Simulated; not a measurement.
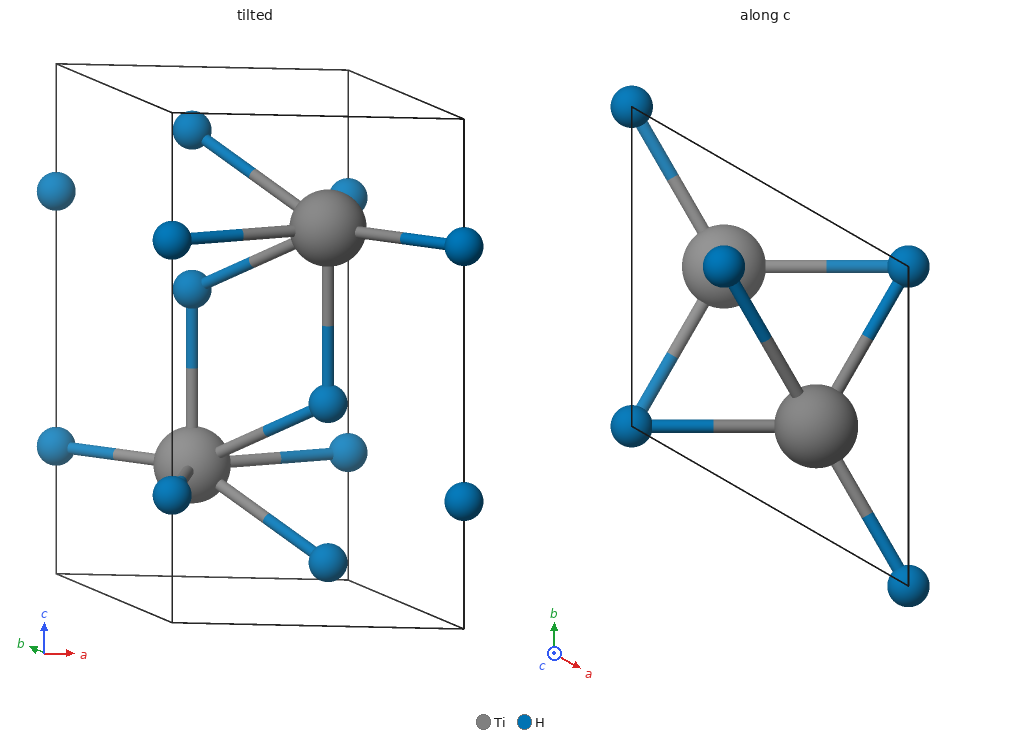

The structure above is drawn in ball-and-stick style and viewed slightly off an axis and along the c axis. The wireframe shows the conventional unit cell. Cell: a = 3.17 Å, b = 3.17 Å, c = 5.59 Å, α = 90.00°, β = 90.00°, γ = 120.00°.

The structure was taken from a structure type filled with these elements by a generator (whether the compound takes this form wasn't checked). Earlier steps of the study may have refined or changed the cell and positions. The program was used for an electronic-structure calculation on it.

Summary of the structure:

Its composition is TiH₃. It belongs to space group P6_3/mmc (No. 194) and has a primitive hexagonal lattice. Content of the cell: 2 Ti, 6 H (Z = 2). Each Ti has eleven H at about 1.8 to 2.0 Å. H takes two kinds of site: 4f with four Ti in a distorted tetrahedral arrangement at about 1.9 to 2.0 Å; 2b with three Ti in a trigonal planar arrangement at about 1.8 Å. Some metal-metal contacts may not be counted. The bonds build a three-dimensional framework.

Results below were computed with DFT r2SCAN, scalar-relativistic, plane waves, PAW; the settings were plane-wave cutoff 500 eV, Brillouin-zone sampling on a 12×12×8 mesh, Gaussian smearing of 0.1 eV, no spin polarisation.

Is the electronic structure metallic or gapped?

No gap: in this calculation bands cross the Fermi level.

What does a Bader analysis give?

Ti +1.62 e; H -0.54 e.

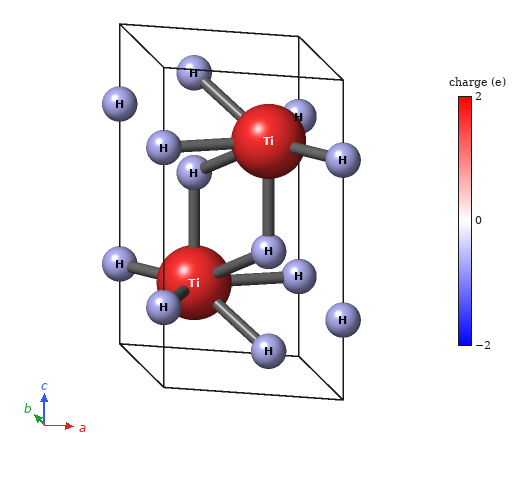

The atoms coloured by those charges. The run's cell of 8 atoms is drawn.

Does this geometry sit at a stationary point of the energy?

No. The largest force is 0.05 eV/Å, on H. The pressure is -1.6 GPa, so the cell would contract.

Cost: the r2SCAN single point behind this (8 atoms in its input) took 18 s of wall time on 4 threads of Intel Xeon Platinum 8488C (Sapphire Rapids), with a peak memory of 0.6 GiB. Launch command: `dft run input.yaml --threads 4 --pin off --max-ram 8192MiB --backend cpu --events-out ev --progress --plain --runs-dir out`. The host was shared, and the program was a development build.
